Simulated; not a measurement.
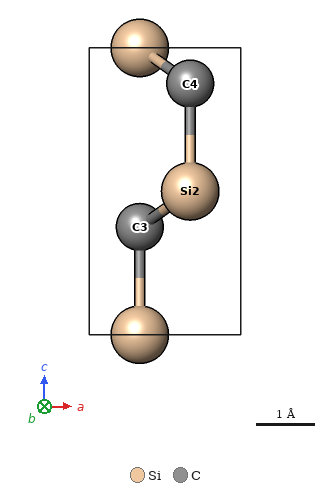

Figure 1. The input geometry (ball-and-stick view of the cell of the calculation, along the b axis; atoms are numbered from 1 in the order of the input).

## SiC: band-structure calculation (part 1 of 2)

The run: band-structure calculation of SiC (4 atoms in the cell). Method and program: DFT, HSE06, plane waves, PAW, no spin polarisation (unnamed code).

The structure was built on a prototype by a generator. The geometry comes from this level: r2SCAN (a point of a series of strains). It belongs to a series of runs on one base structure; here: hydrostatic strain -2.0%. Figures and captions count atoms from 1; the log counts them from 0 in places.

Log
```
Warning: output.stress: scf.convergence.dr2_threshold = 1e-7 eV (the SCF's general default) is looser than the 4e-10 eV advised for a printed stress (1e-10 eV for each atom of the cell: 4). What an SCF threshold leaves in a stress goes as its square root, and in the free energy as the threshold itself, and one threshold admits the most on a small cell: of the crystals measured, under no hybrid functional and no lock of the moments, on runs that ended without the residual-converged pass, on stresses that held no estimate of that error, the worst erred by over 100 MPa in a component at 1e-7 eV an atom and by under 5 at 1e-10. Set scf.convergence.dr2_threshold to 4e-10 eV or tighter. The threshold is an SCF's pass mark: one that does not reach it within its budget of iterations ends unconverged, or closes short of it on a stop that the run arms, and scf.convergence.dr2_threshold's page says what that costs each kind of run
Warning: output.stress: scf.exx.energy_threshold = 1e-6 eV is looser than the 4e-8 eV advised for a stress under a hybrid functional (1e-8 eV for each atom of the cell: 4). Every SCF of the exchange loop can meet its threshold on dr2 while the loop round them stops early: no threshold on dr2 bounds what that leaves in the stress. Set scf.exx.energy_threshold to 4e-8 eV or tighter. The threshold is the loop's pass mark: a loop that does not reach it within its budget of cycles ends unconverged, and scf.exx.energy_threshold's page has the law
scf.n_extra_bands = 5 over 8 filled bands (N_el = 16.0): the run solves 13 bands
Engine: dft, aarch64-unknown-linux-gnu
Pseudopotentials: kind: paw
Pseudopotential: Si, paw, valence charge 4, recommended cutoff 420 eV (normal), Si.paw
Pseudopotential: C, paw, valence charge 4, recommended cutoff 420 eV (normal), C.paw
Functional definition: HSE06
  parameter a = 0.25
  parameter omega = 0.11/bohr
  exchange = pbe_x - a*pbe_x_sr(omega) + a*exact_x_sr(omega)
  correlation = pbe_c
davidson cushion auto → on  (no smearing: the cushion is to keep the highest requested band from converging to the state above it; pin scf.eigensolver.cushion to override)
Crystal: 4 atoms, lattice volume = 38.916 Å³
Basis set: ecut = 420 eV, 761 PW (Γ), exchange–correlation on 48×48×72 points (8 copies of the dense FFT grid, shifted against one another)
Bands: 13, of which v1, the nominal top of the filled ones, is band 8 counted from 1 (7 counted from 0)
Symmetry: 12 space group operations
Space group: P63mc (ITA 186), of the structure as read, at distance tolerance 3.4e-5 Å
k-points: 21 of 144 (time reversal used)
Non-local potential: Si, projectors of the file, l = 0: 2, l = 1: 2, l = 2: 2
Non-local potential: C, projectors of the file, l = 0: 2, l = 1: 2, l = 2: 1
PAW form: soft (Blöchl's): semilocal exchange-correlation on the pseudo side does not see the compensation charge
PAW frozen core: Si, regenerated for the run's functional, and the local potential with it (the file was generated under x = pbe(κ = 0.804, μ = 0.2195149727645171), c = pbe(β = 0.06672455060314922))
PAW frozen core: C, regenerated for the run's functional, and the local potential with it (the file was generated under x = pbe(κ = 0.804, μ = 0.2195149727645171), c = pbe(β = 0.06672455060314922))
PAW one-centre angular grid: Si, 110 points (default); XC on 64 Gauss nodes
PAW one-centre angular grid: C, 110 points (default); XC on 64 Gauss nodes
Initial density: superposition of atomic densities (neutral atoms: chi_scale 0, normalization atom), corrected by the library's trained network
Initial wavefunctions: pseudopotential atomic-orbital guess
Functional: x = pbe(κ = 0.804, μ = 0.2195149727645171), c = pbe(β = 0.06672455060314922), warm-up for x = pbe(κ = 0.804, μ = 0.2195149727645171) + 0.25 (exact − pbe) at short range (hse, ω = 0.20786987370883472 Å⁻¹), c = pbe(β = 0.06672455060314922); HSE06 as pw.x's `hse` composes it (authors' and Libxc's form: `xc: wpbeh`)
SCF iter   1: F=—  HF=-1774.114305 eV  |F-HF|=—  |Δ(HF+E_count)|=         —  Δρ=1.92e-3  dr2=1.12e-3  ethr=1.77e-3  ⟨swp⟩=7.2  Hψ=1461  notcnv=0
preconditioner: auto → none  [insulator: Δε(μ)=2.143 eV  Ē_g=12.959 eV  n_scr=2 (ndim 8)  ℏωp=23.8 eV  f_vac=0.000]
iter 2 solved again at ethr=6.01e-7 eV; its pass at ethr=6.98e-6 eV (dr2=9.62e-5 eV) is discarded
SCF iter   2: F=-1774.114461 eV  HF=-1774.114388 eV  |F-HF|=7.32e-5  |Δ(HF+E_count)|=   8.25e-5  Δρ=7.81e-4  dr2=9.74e-5  ethr=6.01e-7  ⟨swp⟩=2.1  Hψ=1530  notcnv=0
SCF 1 stopped early in 2 iterations: F = -1774.114461 eV  dr2 = 9.74e-5
  greatest PAW one-centre occupation: 0.653 electrons in one spin orbital (limit 2), on the C atom at site 2 (counted from 0), in its partial waves of l = 0
Initial density: handed on by an earlier stage of this run
Initial wavefunctions: those handed on with the density
Functional: x = pbe(κ = 0.804, μ = 0.2195149727645171) + 0.25 (exact − pbe) at short range (hse, ω = 0.20786987370883472 Å⁻¹), c = pbe(β = 0.06672455060314922); HSE06 as pw.x's `hse` composes it (authors' and Libxc's form: `xc: wpbeh`)
Exchange kernel: α = 0.2500, screened, ω = 0.2079 Å⁻¹, Wigner–Seitz truncation, v(0) = 1042.2569 eV·Å³, q-mesh 6×6×4, nearest image of the exchange supercell L = 18.08 Å, pair-density grid 15×15×24, without the augmentation charges, whose exchange is taken in its separable form by FFT convolution over the k-point mesh (sized by the pseudopotential files, 18×18×36 at the most), smooth part of the exact exchange by density-matrix convolution
Frozen-core exchange: fock
SCF iter   1: F=—  HF=-1775.470466 eV  |F-HF|=—  |Δ(HF+E_count)|=         —  Δρ=5.38e-3  dr2=6.73e-3  ethr=6.09e-6  ⟨swp⟩=7.1  Hψ=1411  notcnv=0
preconditioner: auto → none  [insulator: Δε(μ)=3.034 eV  Ē_g=14.819 eV  n_scr=2 (ndim 8)  ℏωp=23.8 eV  f_vac=0.000]
SCF iter   2: F=—  HF=-1775.467796 eV  |F-HF|=—  |Δ(HF+E_count)|=   2.67e-3  Δρ=2.53e-3  dr2=1.51e-3  ethr=6.09e-6  ⟨swp⟩=3.0  Hψ=891  notcnv=0
SCF iter   3: F=—  HF=-1775.471531 eV  |F-HF|=—  |Δ(HF+E_count)|=   3.73e-3  Δρ=7.43e-4  dr2=2.30e-4  ethr=6.09e-6  ⟨swp⟩=3.3  Hψ=762  notcnv=0
SCF iter   4: F=—  HF=-1775.471461 eV  |F-HF|=—  |Δ(HF+E_count)|=   6.94e-5  Δρ=2.15e-4  dr2=2.19e-5  ethr=1.35e-6  ⟨swp⟩=3.0  Hψ=803  notcnv=0
SCF iter   5: F=—  HF=-1775.471499 eV  |F-HF|=—  |Δ(HF+E_count)|=   3.76e-5  Δρ=9.75e-5  dr2=2.94e-6  ethr=1.09e-7  ⟨swp⟩=3.8  Hψ=824  notcnv=0  defer=1
SCF iter   6: F=-1775.471498 eV  HF=-1775.471498 eV  |F-HF|=2.23e-7  |Δ(HF+E_count)|=   7.70e-7  Δρ=2.78e-5  dr2=5.38e-7  ethr=1.64e-8  ⟨swp⟩=2.0  Hψ=631  notcnv=0
SCF 2 stopped early in 6 iterations: F = -1775.471498 eV  dr2 = 5.38e-7
  Residual-converged pass: ⟨swp⟩=3.3  Hψ=699  notcnv=0  max |occ|·‖R‖ = 6.6e-6 eV (tolerance 6.7e-6 eV)  dr2=5.34e-7  dr2_onsite=3.47e-9  max |Δocc| = 0.0e0
  greatest PAW one-centre occupation: 0.655 electrons in one spin orbital (limit 2), on the C atom at site 3 (counted from 0), in its partial waves of l = 0
hybrid outer 1: dexx = +4.801e-3 eV, tail = 5.57e-6 eV
Exchange kernel: α = 0.2500, screened, ω = 0.2079 Å⁻¹, Wigner–Seitz truncation, v(0) = 1042.2569 eV·Å³, q-mesh 6×6×4, nearest image of the exchange supercell L = 18.08 Å, pair-density grid 15×15×24, without the augmentation charges, whose exchange is taken in its separable form by FFT convolution over the k-point mesh (sized by the pseudopotential files, 18×18×36 at the most), smooth part of the exact exchange by density-matrix convolution
Frozen-core exchange: fock
SCF iter   1: F=—  HF=-1775.471467 eV  |F-HF|=—  |Δ(HF+E_count)|=         —  Δρ=1.66e-5  dr2=3.97e-8  ethr=1.74e-7  ⟨swp⟩=3.0  Hψ=700  notcnv=0
preconditioner: auto → none  [insulator: Δε(μ)=3.061 eV  Ē_g=14.825 eV  n_scr=2 (ndim 8)  ℏωp=23.8 eV  f_vac=0.000]
SCF iter   2: F=—  HF=-1775.471467 eV  |F-HF|=—  |Δ(HF+E_count)|=   5.48e-8  Δρ=8.35e-6  dr2=7.98e-9  ethr=2.23e-10  ⟨swp⟩=4.9  Hψ=1033  notcnv=0  defer=4
SCF iter   3: F=-1775.471467 eV  HF=-1775.471467 eV  |F-HF|=1.11e-9  |Δ(HF+E_count)|=   3.28e-9  Δρ=3.95e-6  dr2=1.51e-9  ethr=4.25e-11  ⟨swp⟩=2.1  Hψ=633  notcnv=0
SCF 3 converged in 3 iterations: F = -1775.471467 eV  dr2 = 1.51e-9
  Residual-converged pass: ⟨swp⟩=3.0  Hψ=678  notcnv=0  max |occ|·‖R‖ = 5.9e-7 eV (tolerance 6.3e-7 eV)  dr2=1.51e-9  dr2_onsite=1.36e-10  max |Δocc| = 0.0e0
```

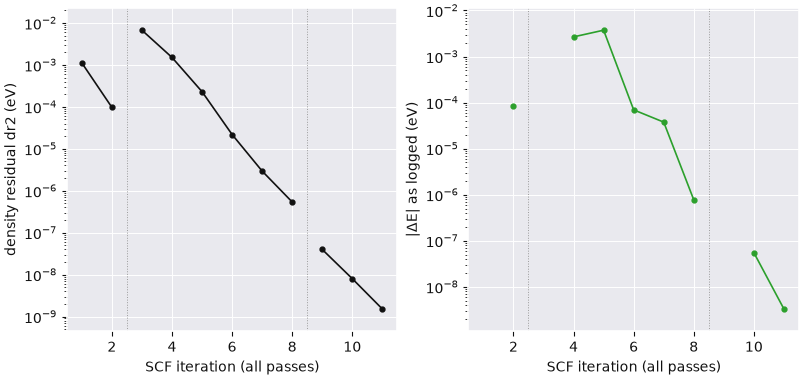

Figure 2. Convergence of the self-consistent field: density residual dr2 and size of the energy change against the SCF iteration. The run starts with a semilocal functional; after that each stretch between dotted lines is one SCF of the hybrid functional between two exact rebuilds of the exchange operator by the outer loop. Early passes are stopped at a loose threshold. The passes take 2, 6 and 3 iterations.

```
hybrid outer 2: dexx = +5.031e-8 eV, tail = 4.37e-9 eV, Δε = 1.05e-3 eV (about 3.38e-5 eV left of the loop's levels), ΔF = 1.37e-4 eV/Å (tail 1.46e-4)
NSCF: frozen V_eff on 7 k-points
hybrid SCF converged: 2 outer / 9 inner (+2 warm-up), last move |dexx| = 5.03e-8 eV, tail = 4.37e-9 eV
Stability not checked: this state was not tested for a lower state beside it, because the functional holds exact exchange (a hybrid, or Hartree-Fock), whose exchange loop this test does not read (fock_operator; see scf.lower_state_search)
Free energy (F): -1775.471467 eV
Frozen-core exchange: fock
Harris-Foulkes:  -1775.471467 eV  (|F-HF|=1.11e-9)
Internal energy: -1775.471467 eV  (E = F + TS)
E sigma→0 (E₀):  -1775.471467 eV
Fermi energy:    9.822994 eV
--- Per-component energies (eV) ---
  E_band       = 48.020226
  E_kinetic    = 278.598313
  E_local      = -201.265296  (includes V_loc(G=0)·N_el)
  E_nonlocal   = 102.865733
  E_hartree    = 64.122009
  E_xc         = -173.293535
  E_vxc        = -179.069104  (∫ρ·V_xc dr)
  E_exx        = -31.019576  (= α·E_x^exact, valence–valence)
  E_paw        = -1234.803673  (= ΣΔE_a)
  E_vpaw       = -19.314150  (= ΣTr[D̂ρ^β])
  E_aug_tail   = 0.000028  (compensation charges beyond the density's cutoff)
  E_ewald      = -580.522800
  E_core_change = -0.152669  (= ΣΔE_core)
  E_smearing   = -0.000000  (= −TS)
  E_closure    = -0.000001  (closes the sum)
  Σ components = -1775.471467   (vs F -1775.471467, Δ=0.00e0)
--- Forces (eV/Å), atoms counted from 1 ---
  atom   1  Si    -0.00000000    -0.00000000    -0.02060011
  atom   2  Si     0.00000000     0.00000000    -0.02060011
  atom   3  C     -0.00000000    -0.00000000     0.02057837
  atom   4  C      0.00000000     0.00000000     0.02057837
  max |Σ_I F_I| component: 4.35e-5 eV/Å
--- Stress (GPa, compression-positive) ---
       14.686546       0.000000       0.000000
       -0.000000      14.686546       0.000000
        0.000000       0.000000      13.820337
  P = ⅓ Tr σ = 14.3978 GPa (143.978 kbar)
--- Band table (eV; the first three rows and the last of 21) ---
  k-point 0: bands = ["-7.8606", "-3.7713", "-0.0857", "8.3378", "8.3378", "9.6995", "9.8230", "9.8230", "16.3539", "17.9601", "18.1274", "18.1274", "19.4707"]
  k-point 1: bands = ["-7.5143", "-4.9497", "1.6642", "8.0453", "8.5275", "8.5275", "9.5737", "9.5737", "16.6520", "18.2234", "18.2234", "18.6556", "19.1451"]
  k-point 2: bands = ["-6.4998", "-6.4998", "4.8275", "4.8275", "9.0209", "9.0209", "9.0209", "9.0209", "17.5041", "17.5041", "18.8101", "18.8101", "18.8101"]
  k-point 20: bands = ["-2.3851", "-2.3851", "1.1429", "1.1429", "3.3566", "3.3566", "7.8861", "7.8861", "16.3524", "16.3524", "17.1361", "17.1361", "22.5414"]
```

The HSE06 single point behind this (4 atoms in its input) took 63 s on 2 threads of Arm Neoverse N1. Command: `dft run input.yaml --threads 2 --pin off --max-ram 2211MiB --backend cpu --events-out ev --progress --plain --runs-dir out`. The host was shared, and the unnamed code was a development build.
